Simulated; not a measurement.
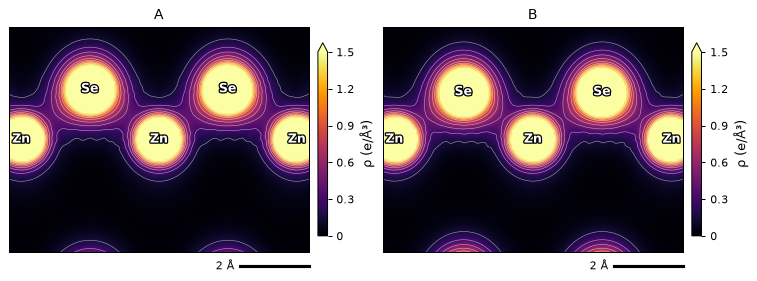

ZnSe. The valence electron density of two cells that differ in size and shape, on the (101̄) plane of each (indices in the axes of the calculation cell), at one length scale and on one colour scale; one has 22.1 and the other 23.2 Å³ an atom.

Level of theory: DFT, r2SCAN with spin-orbit coupling, plane waves, PAW.

The density is the valence pseudo-density of a PAW calculation; it isn't the true density close to the nuclei.

The larger cell:

```yaml
crystal:
  lattice:
    - [0.00000, 2.91739, 2.72989]
    - [2.91739, 0.00000, 2.72989]
    - [2.91739, 2.91739, 0.00000]
  atoms:
    - { symbol: Zn, position: [0.00000, 0.00000, 0.00000] }
    - { symbol: Se, position: [0.25000, 0.25000, 0.25000] }
```

The smaller cell: a = 4.016 Å, b = 4.016 Å, c = 3.885 Å, α = 61.07°, β = 61.07°, γ = 57.85°.

Question: Which is the denser cell? Describe the effect of the change.

Answer: Panel B is the smaller cell, by 5 % in volume. From the larger cell to the smaller, Zn–Se goes from 2.47 to 2.43 Å, and the density at its midpoint from 0.45 to 0.48 e/Å³; the pressure goes from −1.4 to 1.8 GPa; the Kohn–Sham gap goes from 1.5 eV to 1.8 eV.

Of two timed runs behind this (inputs of 2 atoms), the shorter took 16 s of wall time and the longer 72 s, on one NVIDIA H100 GPU, with 2 threads of AMD EPYC 7R13 (Zen 3). The hosts were shared, so the times are rough. The program was a development build.
